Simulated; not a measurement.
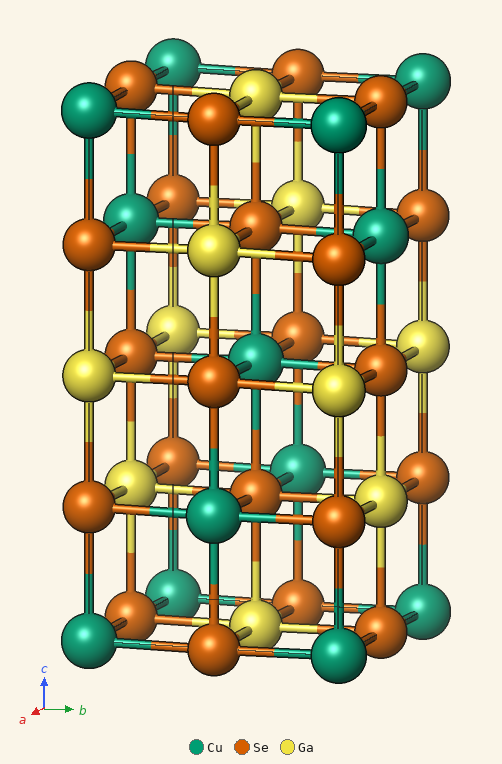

Ball-and-stick representation of a periodic structure, projected slightly off an axis. Lines trace the edges of the conventional unit cell.

GaCuSe2, space group I4_1/amd (No. 141), a = 5.229 Å, b = 5.229 Å, c = 10.695 Å, α = 90.00°, β = 90.00°, γ = 90.00°. The cell started as a structure type filled with these elements by a generator (whether the compound takes this form wasn't checked). Earlier steps of the study may have refined or changed the cell and positions. The program was used for an electronic-structure calculation on it.

This one geometry was computed with an electronic-structure code (DFT, plane waves, PAW) at three levels of theory: r2SCAN, PBE and PBE with spin-orbit coupling. It was relaxed beforehand with r2SCAN.

> Which level gives the highest pressure at this volume, and what does that say about its equilibrium volume?

Highest: PBE (2.3 GPa) and PBE with spin-orbit coupling (2.3 GPa), which points to the largest equilibrium volume. Lowest, with the smallest volume: r2SCAN (0.0 GPa). Levels within 0.5 GPa of each other can't be told apart.

> How does the band gap change with the level of theory?

All levels give a metal.

> Collect the results in a table.

| level | cutoff (eV) | k-mesh of the run's cell | gap (eV) | pressure (GPa) |
| --- | --- | --- | --- | --- |
| r2SCAN | 500 | 8×8×8 | metal | 0.0 |
| PBE | 420 | 8×8×8 | metal | 2.3 |
| PBE with spin-orbit coupling | 420 | 8×8×8 | metal | 2.3 |

Gaps are taken on the k-mesh, the band path or extra points of each run.

Time and hardware: 3 timed runs behind this (inputs of 8 atoms) took 18 to 36 s of wall time each, on 2 threads of AMD EPYC 7R13 (Zen 3), plus one NVIDIA H100 GPU for one of the runs. Among them: PBE band structure, 23 s on 2 threads; r2SCAN single point, 36 s on 2 threads. Each time covers all that its run computed. The hosts were shared, so the times are rough. The program was a development build.
